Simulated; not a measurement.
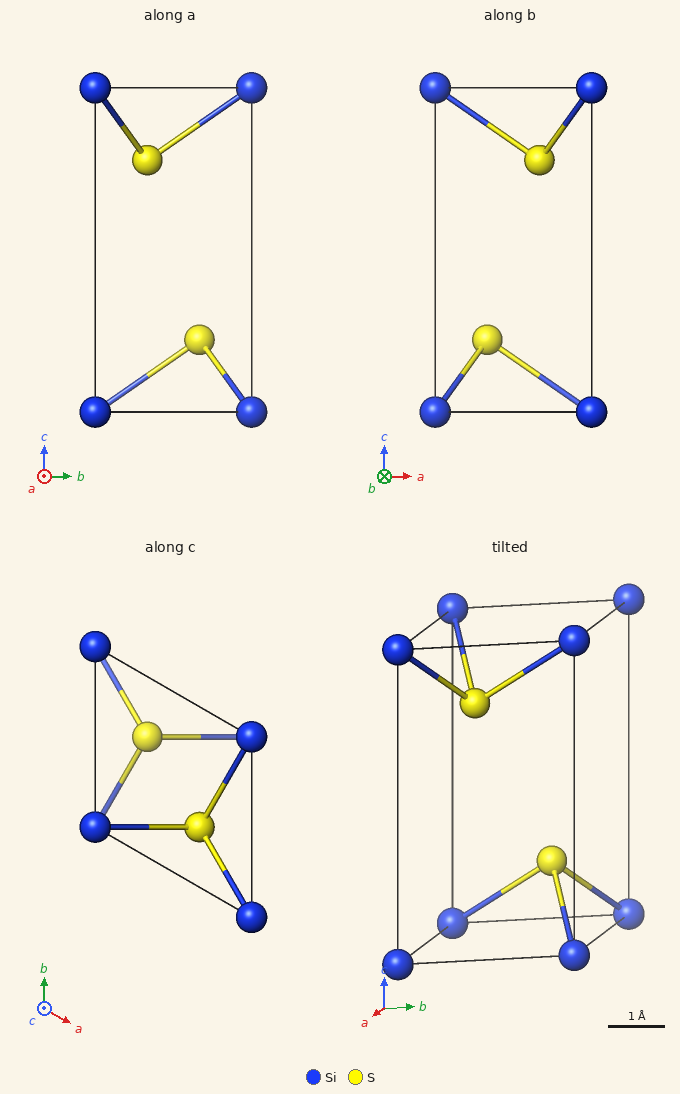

The crystal in a ball-and-stick representation, seen along the a axis, along the b axis, along the c axis and slightly off an axis. Lines trace the edges of the conventional unit cell.

Lattice parameters: a = 3.281 Å, b = 3.281 Å, c = 5.893 Å, α = 90.00°, β = 90.00°, γ = 120.00°. Put a along x and b in the xy plane.

**From the views, write a POSCAR file, with free fractional coordinates to two decimals.**

```
Si S
1.0
     3.281    0.000    0.000
    -1.641    2.842    0.000
     0.000    0.000    5.893
Si S
1 2
Direct
  0.00 0.00 0.00
  0.3333 0.6667 0.22
  0.6667 0.3333 0.78
```

Origin of the cell: a structure type filled with these elements by a generator (whether the compound takes this form wasn't checked). Earlier steps of the study, as a rule a relaxation of our own, may have changed the cell and positions, so they can lie some per cent off the listed ones. It was run through an electronic-structure code as a DFT input.

Time and hardware: the LDA single point behind this (3 atoms in its input) took 1.9 s on 2 threads of Arm Neoverse V1, with a peak memory of 0.31 GiB. The host was shared, and the program was a development build.
